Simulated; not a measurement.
System: Mg₂ZnO₃, space group Immm (No. 71) (cell built by us, not taken from a database).

Starting cell:
```
CELL_PARAMETERS angstrom
-1.51527 2.13802 4.53781
1.51527 -2.13802 4.53781
1.51527 2.13802 -4.53781
ATOMIC_POSITIONS crystal
Mg 0.16561 0.16561 0.00000
Mg 0.83439 0.83439 0.00000
Zn 0.50000 0.50000 0.00000
O 0.00000 0.50000 0.50000
O 0.67107 0.17107 0.50000
O 0.32893 0.82893 0.50000
```

Method: harmonic phonon frequencies at the zone centre with atoms at rest in the given cell, without the long-range term of polar modes, the three translations left out, imaginary frequencies are negative; plane waves with PAW datasets, Γ-centred k mesh. Level: PBE, no spin polarisation.

wave cutoff 420 eV; k mesh 10×10×10; occupations fixed; pressure 0 GPa; phonon method linear response.

What does the calculation give for the zone-centre optical phonon frequencies (the three acoustic modes are left out)?

No frequency is imaginary, so the structure is stable to these displacements (zone-boundary modes weren't tested here). The highest mode lies at 472.0 cm⁻¹ (without the field of polar modes).

| frequency (cm⁻¹) |
| --- |
| 145.7 |
| 215.3 |
| 239.3 |
| 265.4 |
| 332.5 |
| 337.1 |
| 339.7 |
| 340.4 |
| 346.7 |
| 351.8 |
| 387.4 |
| 446.0 |
| 454.3 |
| 466.9 |
| 472.0 |

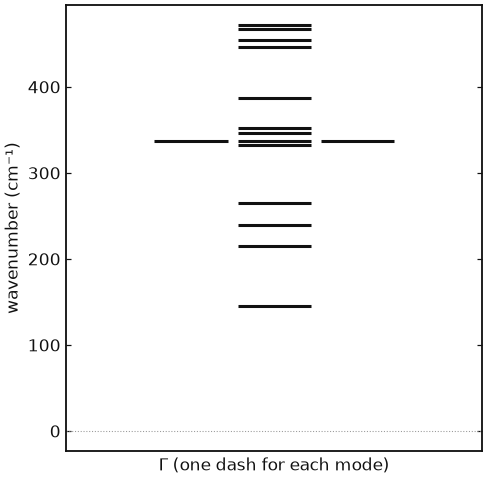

Time and hardware: the PBE phonon run behind this took 33 min on one thread of Intel Xeon 6975P-C (Granite Rapids), with a peak memory of 2.3 GiB. Command: `dft run input.yaml --threads 1 --pin off --max-ram 2560MiB --backend cpu --events-out ev --progress --plain --runs-dir out`. The host was shared, and the program was a development build.
